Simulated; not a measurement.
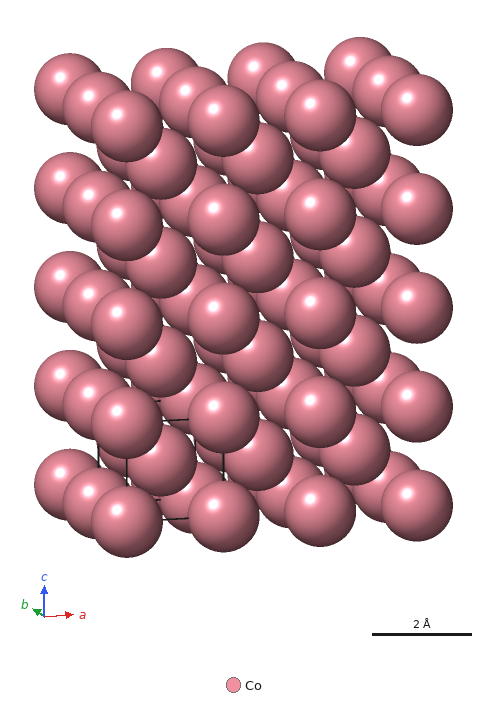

The input geometry (spheres-only view of the cell 2 times as large as that of the calculation, set on its symmetry axes, repeated 3 × 2 × 4, seen slightly off an axis).

Band-structure calculation, with input and output: Co

Co (Im-3m, 1 atom in the cell), computed with DFT, PBE, PAW with the program's default frozen-core files, scalar-relativistic, no spin polarisation.

Its volume is 0.40 times that of the source entry. It belongs to a series of runs on one base structure; here: volume scaled by 0.4, PAW files.

The input:
```yaml
crystal:
  lattice:
    - [-1.0178826462, 1.0178826462, 1.0178826462]
    - [1.0178826462, -1.0178826462, 1.0178826462]
    - [1.0178826462, 1.0178826462, -1.0178826462]
  atoms:
    - { symbol: Co, position: [0.0, 0.0, 0.0] }
kpoints:
  mp_grid: { grid: [21, 21, 21] }
  band_path:
    path:
      - [0.0, 0.0, 0.0]
      - [0.5, -0.5, 0.5]
      - [0.0, 0.0, 0.5]
      - [0.0, 0.0, 0.0]
      - [0.25, 0.25, 0.25]
      - [0.5, -0.5, 0.5]
      - [0.25, 0.25, 0.25]
      - [0.0, 0.0, 0.5]
    npoints: 8
scf:
  occupations: { method: fermi_dirac, width: 0.05 }
hamiltonian:
  xc: pbe
  pseudopotentials: { kind: paw }
output:
  forces: true
  stress: true
  eigenvalues: true
  populations: true
  dos: { projected: true, de: 0.2, e_range: [-14, 8] }
  write_density: true
  write_potential: true
  elf: true
  volumetric_format: npy
```

Launched with:
```bash
dft run input.yaml --threads 1 --pin off --max-ram 2048MiB --backend cpu --events-out ev --progress --plain --runs-dir out
```

What the program printed:
```
Engine: dft, aarch64-unknown-linux-gnu
Pseudopotentials: kind: paw
Pseudopotential: Co, paw, valence charge 17, recommended cutoff 420 eV (normal), Co.paw
Functional definition: PBE
  parameter kappa = 0.804
  parameter beta = 0.06672455060314922
  exchange = pbe_x(kappa = kappa, mu = beta*pi^2/3)
  correlation = pbe_c(beta = beta)
Crystal: 1 atoms, lattice volume = 4.218 Å³
Basis set: ecut = 420 eV, 79 PW (Γ), exchange–correlation on 24×24×24 points (8 copies of the dense FFT grid, shifted against one another)
Bands: 13, of which v1, the nominal top of the filled ones, is band 9 counted from 1 (8 counted from 0)
Symmetry: 48 space group operations
Space group: Im-3m (ITA 229), of the structure as read, at distance tolerance 1.6e-5 Å
k-points: 286 of 9261
Non-local potential: Co, projectors of the file, l = 0: 3, l = 1: 2, l = 2: 3, l = 3: 1
PAW form: soft (Blöchl's): semilocal exchange-correlation on the pseudo side does not see the compensation charge
PAW one-centre angular grid: Co, 590 points (default); XC on 64 Gauss nodes
Initial density: superposition of atomic densities (neutral atoms: chi_scale 0, normalization atom), corrected by the library's trained network
Initial wavefunctions: pseudopotential atomic-orbital guess
Functional: x = pbe(κ = 0.804, μ = 0.2195149727645171), c = pbe(β = 0.06672455060314922)
SCF iter   1: F=—  HF=-5107.109044 eV  |F-HF|=—  |Δ(HF+E_count)|=         —  Δρ=3.71e0  dr2=2.51e2  ethr=1.77e-3  ⟨swp⟩=9.6  Hψ=32024  notcnv=0
preconditioner: auto → none  [metal: Δε(μ)=0.004 eV  Ē_g=81.207 eV  σ=0.050 eV  W_gap=0.02  n_scr=0 (ndim 8)  ℏωp=74.5 eV  f_vac=0.000  D(μ)=4.02/eV (n_scr^D=176)]
SCF iter   2: F=—  HF=-4980.870529 eV  |F-HF|=—  |Δ(HF+E_count)|=    1.26e2  Δρ=1.12e0  dr2=1.67e1  ethr=1.77e-3  ⟨swp⟩=7.6  Hψ=19538  notcnv=0  defer=4
SCF iter   3: F=—  HF=-5095.668236 eV  |F-HF|=—  |Δ(HF+E_count)|=    1.15e2  Δρ=3.93e-1  dr2=2.37e0  ethr=1.77e-3  ⟨swp⟩=5.5  Hψ=16999  notcnv=0  defer=33
SCF iter   4: F=—  HF=-5110.865466 eV  |F-HF|=—  |Δ(HF+E_count)|=    1.52e1  Δρ=3.98e-1  dr2=2.36e0  ethr=1.77e-3  ⟨swp⟩=3.9  Hψ=12603  notcnv=0  defer=75
SCF iter   5: F=—  HF=-5111.150045 eV  |F-HF|=—  |Δ(HF+E_count)|=   2.85e-1  Δρ=2.34e-1  dr2=1.07e0  ethr=1.77e-3  ⟨swp⟩=3.6  Hψ=10825  notcnv=0  defer=74
SCF iter   6: F=—  HF=-5110.902750 eV  |F-HF|=—  |Δ(HF+E_count)|=   2.47e-1  Δρ=1.24e-1  dr2=3.01e-1  ethr=1.77e-3  ⟨swp⟩=3.0  Hψ=7099  notcnv=0  defer=74
SCF iter   7: F=—  HF=-5110.824398 eV  |F-HF|=—  |Δ(HF+E_count)|=   7.84e-2  Δρ=2.34e-2  dr2=1.07e-2  ethr=1.77e-3  ⟨swp⟩=3.3  Hψ=7254  notcnv=0  defer=73
SCF iter   8: F=—  HF=-5110.822002 eV  |F-HF|=—  |Δ(HF+E_count)|=   2.40e-3  Δρ=2.78e-3  dr2=1.51e-4  ethr=6.31e-5  ⟨swp⟩=2.5  Hψ=7269  notcnv=0  defer=73
SCF iter   9: F=—  HF=-5110.821988 eV  |F-HF|=—  |Δ(HF+E_count)|=   1.34e-5  Δρ=2.34e-4  dr2=1.02e-6  ethr=8.88e-7  ⟨swp⟩=2.3  Hψ=5879  notcnv=0  defer=71
SCF iter  10: F=—  HF=-5110.821979 eV  |F-HF|=—  |Δ(HF+E_count)|=   8.94e-6  Δρ=1.27e-5  dr2=2.21e-9  ethr=5.88e-10  ⟨swp⟩=12.7  Hψ=36786  notcnv=0
SCF iter  11: F=-5110.821979 eV  HF=-5110.821979 eV  |F-HF|=1.55e-11  |Δ(HF+E_count)|=  7.02e-10  Δρ=1.08e-6  dr2=2.22e-11  ethr=1.30e-11  ⟨swp⟩=5.6  Hψ=19878  notcnv=0
SCF 1 converged in 11 iterations: F = -5110.821979 eV  dr2 = 2.22e-11
  greatest PAW one-centre occupation: 1.015 electrons in one spin orbital (limit 2), on the Co atom at site 0 (counted from 0), in its partial waves of l = 1
```

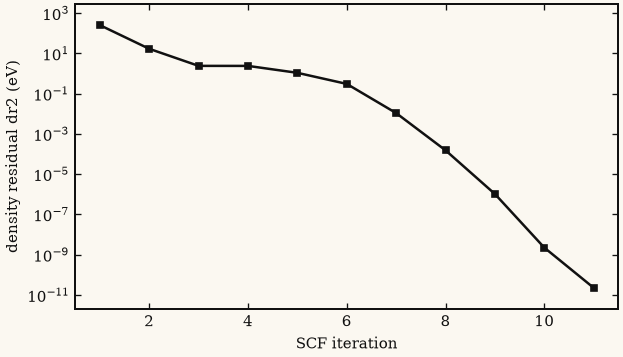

Convergence of the self-consistent field: density residual dr2 against the SCF iteration. The residual falls at every step.

```
NSCF: frozen V_eff on 57 k-points
SCF converged after 11 iterations
Free energy (F): -5110.821979 eV
Harris-Foulkes:  -5110.821979 eV  (|F-HF|=1.55e-11)
Internal energy: -5110.815224 eV  (E = F + TS)
E sigma→0 (E₀):  -5110.818602 eV
Entropy (-TS):   -0.006755 eV (-6.755 meV/atom)
Fermi energy:    53.277308 eV
--- Per-component energies (eV) ---
  E_band       = 283.088274
  E_kinetic    = 501.168562
  E_local      = -1423.011698  (includes V_loc(G=0)·N_el)
  E_nonlocal   = 525.787439
  E_hartree    = 740.121876
  E_xc         = -168.211689
  E_vxc        = -217.970133  (∫ρ·V_xc dr)
  E_paw        = -1567.021647  (= ΣΔE_a)
  E_vpaw       = -583.129958  (= ΣTr[D̂ρ^β])
  E_aug_tail   = 0.000046  (compensation charges beyond the density's cutoff)
  E_ewald      = -3719.648114
  E_smearing   = -0.006755  (= −TS)
  E_closure    = 0.000000  (closes the sum)
  Σ components = -5110.821979   (vs F -5110.821979, Δ=0.00e0)
--- Forces (eV/Å), atoms counted from 1 ---
  atom   1  Co    -0.00000000     0.00000000    -0.00000000
  max |Σ_I F_I| component: 1.77e-31 eV/Å
--- Stress (GPa, compression-positive) ---
     1697.544423       0.000000       0.000000
        0.000000    1697.544423      -0.000000
       -0.000000      -0.000000    1697.544423
  P = ⅓ Tr σ = 1697.5444 GPa (16975.444 kbar)
--- Band table (eV; the first three rows and the last of 286) ---
  k-point 0: bands = ["-46.8041", "-5.4938", "-5.4938", "-5.4938", "39.5585", "46.4749", "46.4749", "46.4749", "51.6924", "51.6924", "86.4884", "86.4884", "86.4884"]
  k-point 1: bands = ["-46.7439", "-5.6435", "-5.5372", "-5.4964", "39.7831", "46.3666", "46.4708", "46.6694", "51.5548", "51.7029", "86.4683", "86.5410", "86.7455"]
  k-point 2: bands = ["-46.5679", "-6.0752", "-5.6624", "-5.5040", "40.4079", "46.0568", "46.4536", "47.2407", "51.2211", "51.7373", "86.3223", "86.6138", "87.4913"]
  k-point 285: bands = ["-42.7844", "-9.4645", "-9.4329", "-9.4329", "37.4202", "37.4767", "55.3771", "55.3771", "55.4749", "73.5199", "74.1043", "74.1043", "85.1278"]
--- Löwdin populations: 1 site ---
  site symbol       q [e]
     0     Co     16.8757
  spilling = 0.007312 (of n_electrons = 17.000000)
```

File dos.tsv:
```
# E-E_F[eV]	g_bin_mean(E)[states/eV]	N(E)
# format = dft-dos/2
# fermi_ev = 53.277308
# fermi_mp_grid = 21 21 21
# fermi_mp_shift = 0 0 0
# tetrahedron_fermi_ev = 53.247751
# g_bin_mean(E): the states in a bin one row spacing wide, centred on E, divided by that spacing. States that the method places at a single energy (under output.dos.method: tetrahedron, those of a tetrahedron whose four corners have one energy) are counted whole in the row whose bin holds that energy (on the edge of two bins, in the lower row). The sum of g_bin_mean over a run of rows, times the row spacing, is the number of states from half a spacing under the first of them to half a spacing over the last (a plain sum, not the trapezoid rule).
-14.000000	1.434663e-1	8.108102e0
-13.800000	1.988172e-1	8.143205e0
-13.600000	2.449914e-1	8.187386e0
-13.400000	2.935712e-1	8.241368e0
-13.200000	3.412441e-1	8.304665e0
-13.000000	4.011745e-1	8.378424e0
-12.800000	4.896843e-1	8.466522e0
-12.600000	5.307276e-1	8.570962e0
-12.400000	5.387453e-1	8.677952e0
-12.200000	5.593061e-1	8.787472e0
-12.000000	5.786511e-1	8.901276e0
-11.800000	6.101582e-1	9.019715e0
-11.600000	6.759059e-1	9.147159e0
-11.400000	8.680467e-1	9.294004e0
-11.200000	9.096437e-1	9.483123e0
-11.000000	8.042725e-1	9.655747e0
-10.800000	9.018116e-1	9.819947e0
-10.600000	9.622510e-1	1.000912e1
-10.400000	9.132211e-1	1.020015e1
-10.200000	8.722641e-1	1.037542e1
-10.000000	9.776145e-1	1.055692e1
-9.800000	1.243168e0	1.077284e1
-9.600000	1.074191e0	1.102207e1
-9.400000	8.744415e-1	1.121512e1
-9.200000	6.912791e-1	1.136990e1
-9.000000	5.632824e-1	1.149416e1
-8.800000	4.975589e-1	1.159877e1
-8.600000	4.553877e-1	1.169436e1
-8.400000	4.105384e-1	1.178320e1
-8.200000	2.872558e-1	1.185029e1
-8.000000	2.672911e-1	1.190495e1
-7.800000	2.797560e-1	1.195916e1
-7.600000	3.072869e-1	1.201750e1
-7.400000	3.752044e-1	1.208433e1
-7.200000	4.853306e-1	1.216919e1
-7.000000	6.844636e-1	1.228191e1
-6.800000	8.116306e-1	1.244672e1
-6.600000	6.737180e-1	1.258820e1
-6.400000	6.749892e-1	1.272138e1
-6.200000	6.369853e-1	1.285534e1
-6.000000	5.893022e-1	1.297708e1
-5.800000	5.566098e-1	1.309450e1
-5.600000	4.573211e-1	1.319352e1
-5.400000	4.256401e-1	1.328125e1
-5.200000	3.950330e-1	1.336354e1
-5.000000	3.687149e-1	1.343961e1
-4.800000	3.572703e-1	1.351191e1
-4.600000	3.596937e-1	1.358321e1
-4.400000	3.719167e-1	1.365636e1
-4.200000	3.768788e-1	1.373135e1
-4.000000	3.869213e-1	1.380754e1
-3.800000	4.069260e-1	1.388660e1
-3.600000	4.371283e-1	1.397087e1
-3.400000	4.801117e-1	1.406187e1
-3.200000	5.934255e-1	1.416636e1
-3.000000	7.013669e-1	1.429956e1
-2.800000	7.426511e-1	1.444382e1
-2.600000	8.099216e-1	1.459746e1
-2.400000	8.265484e-1	1.476317e1
-2.200000	8.398126e-1	1.493142e1
-2.000000	8.260187e-1	1.509601e1
-1.800000	8.303959e-1	1.526211e1
-1.600000	9.162301e-1	1.543173e1
-1.400000	1.035147e0	1.562903e1
-1.200000	1.051708e0	1.584363e1
-1.000000	9.846909e-1	1.604658e1
-0.800000	9.383520e-1	1.623685e1
-0.600000	8.979599e-1	1.642072e1
-0.400000	8.895430e-1	1.659709e1
-0.200000	1.271252e0	1.682578e1
0.000000	7.730471e-1	1.702334e1
0.200000	6.584690e-1	1.716479e1
0.400000	6.106236e-1	1.729114e1
0.600000	5.659435e-1	1.740815e1
0.800000	5.383317e-1	1.751854e1
1.000000	5.243873e-1	1.762419e1
1.200000	5.028065e-1	1.772743e1
1.400000	4.991566e-1	1.782688e1
1.600000	4.926269e-1	1.792639e1
1.800000	4.700889e-1	1.802286e1
2.000000	4.829063e-1	1.811777e1
2.200000	4.747159e-1	1.821690e1
2.400000	3.496496e-1	1.829782e1
2.600000	2.907832e-1	1.836106e1
2.800000	2.327167e-1	1.841391e1
3.000000	1.793405e-1	1.845489e1
3.200000	1.240368e-1	1.848518e1
3.400000	9.919598e-2	1.850624e1
3.600000	1.002172e-1	1.852615e1
3.800000	1.028637e-1	1.854645e1
4.000000	1.054377e-1	1.856730e1
4.200000	1.075441e-1	1.858859e1
4.400000	1.104770e-1	1.861038e1
4.600000	1.121497e-1	1.863272e1
4.800000	1.131763e-1	1.865522e1
5.000000	1.138627e-1	1.867795e1
5.200000	1.146988e-1	1.870078e1
5.400000	1.157658e-1	1.872383e1
5.600000	1.167371e-1	1.874708e1
5.800000	1.179967e-1	1.877054e1
6.000000	1.188850e-1	1.879425e1
6.200000	1.197338e-1	1.881811e1
6.400000	1.206559e-1	1.884214e1
6.600000	1.213971e-1	1.886636e1
6.800000	1.217213e-1	1.889067e1
7.000000	1.222054e-1	1.891507e1
7.200000	1.226064e-1	1.893955e1
7.400000	1.229615e-1	1.896411e1
7.600000	1.232732e-1	1.898873e1
7.800000	1.236742e-1	1.901342e1
8.000000	1.238498e-1	1.903818e1
```

File populations.tsv:
```
# site	symbol	l	j	q
# orbitals = lowdin
# n_electrons = 17.000000
# spilling = 0.007312
0	Co	0_3S	-	1.908428
0	Co	0_4S	-	0.674813
0	Co	1_3P	-	5.977638
0	Co	2_3D	-	8.314814
```

File rho_z.tsv:
```
# z_ang	rho[e/angstrom^3]
# format = dft-planar-average/11
# lattice	-1.017882646	1.017882646	1.017882646
# lattice	1.017882646	-1.017882646	1.017882646
# lattice	1.017882646	1.017882646	-1.017882646
# sites	1
# site	27	0.000000000	0.000000000	0.000000000
0.000000	8.004966e0
0.146919	7.164799e0
0.293837	5.257878e0
0.440756	3.394772e0
0.587675	2.155379e0
0.734594	1.530172e0
0.881512	1.348005e0
1.028431	1.530172e0
1.175350	2.155379e0
1.322268	3.394772e0
1.469187	5.257878e0
1.616106	7.164799e0
```

File v_z.tsv:
```
# z_ang	v_es[eV]	v_tot[eV]
# format = dft-planar-average/11
# xc	pbe
# density_cutoff_ev	1680
# datasets	Co=:simpson_from_first_knot:soft
# lattice	-1.017882646	1.017882646	1.017882646
# lattice	1.017882646	-1.017882646	1.017882646
# lattice	1.017882646	1.017882646	-1.017882646
# sites	1
# site	27	0.000000000	0.000000000	0.000000000
0.000000	1.279256e1	-8.946697e0
0.146919	1.360092e1	-7.792788e0
0.293837	1.595734e1	-4.486082e0
0.440756	1.964424e1	4.862610e-1
0.587675	2.397640e1	6.055274e0
0.734594	2.754826e1	1.048698e1
0.881512	2.893149e1	1.217393e1
1.028431	2.754826e1	1.048698e1
1.175350	2.397640e1	6.055274e0
1.322268	1.964424e1	4.862610e-1
1.469187	1.595734e1	-4.486082e0
1.616106	1.360092e1	-7.792788e0
```

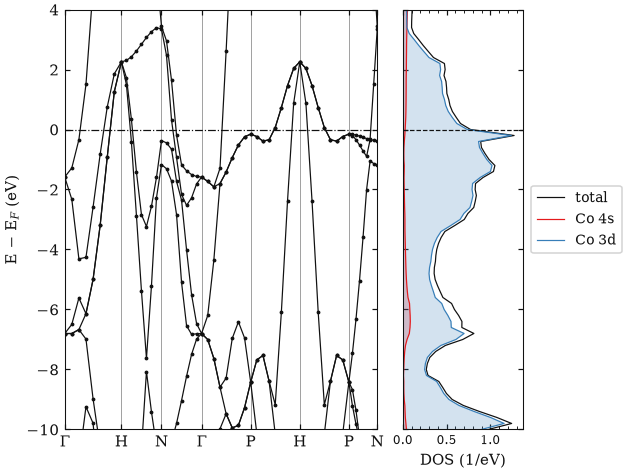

Band structure along Γ–H–N–Γ–P–H–P–N and density of states (projected on Löwdin-orthogonalised atomic shells), with energies from the Fermi level. Bands cross the Fermi level: a metal at this level of theory.

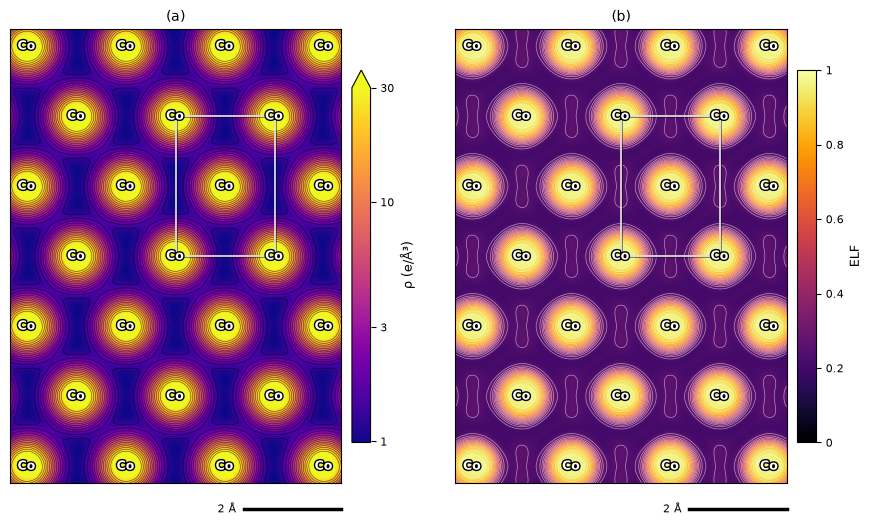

(a) valence pseudo-density; (b) electron localisation function on the (11̄0) plane of the conventional cell. The plane passes through Co nuclei. Co–Co (1.76 Å): ρ at the midpoint is about 1.5 e/Å³; the ELF is about 0.20 at the midpoint (no localised pair between them). Away from the nuclei the density in this plane falls to 0.99 e/Å³ at its lowest. The strong features right at Co lie inside the PAW spheres (semicore, d or f shells) and say nothing about bonding. Core electrons are frozen (PAW), so the fields are smoothed inside the atomic spheres.

Summary:

- outcome: converged
- space group (tolerance 0.01 Å): Im-3m (229)
- electrons treated: 17
- free energy: −5110.8220 eV
- Fermi energy: 53.277 eV
- pressure: 1697.54 GPa
- electronic character: metal
- largest force (length of the vector): under 0.001 eV/Å
- hardware: 1 thread of Arm Neoverse V1, 24 GiB of memory available, shared host
- wall time: 4.8 s
- peak memory: 0.28 GiB

The run has no spin polarisation, so a magnetic state may lie lower. The cell is under a pressure of 1698 GPa at this level, so it is not at its equilibrium volume.
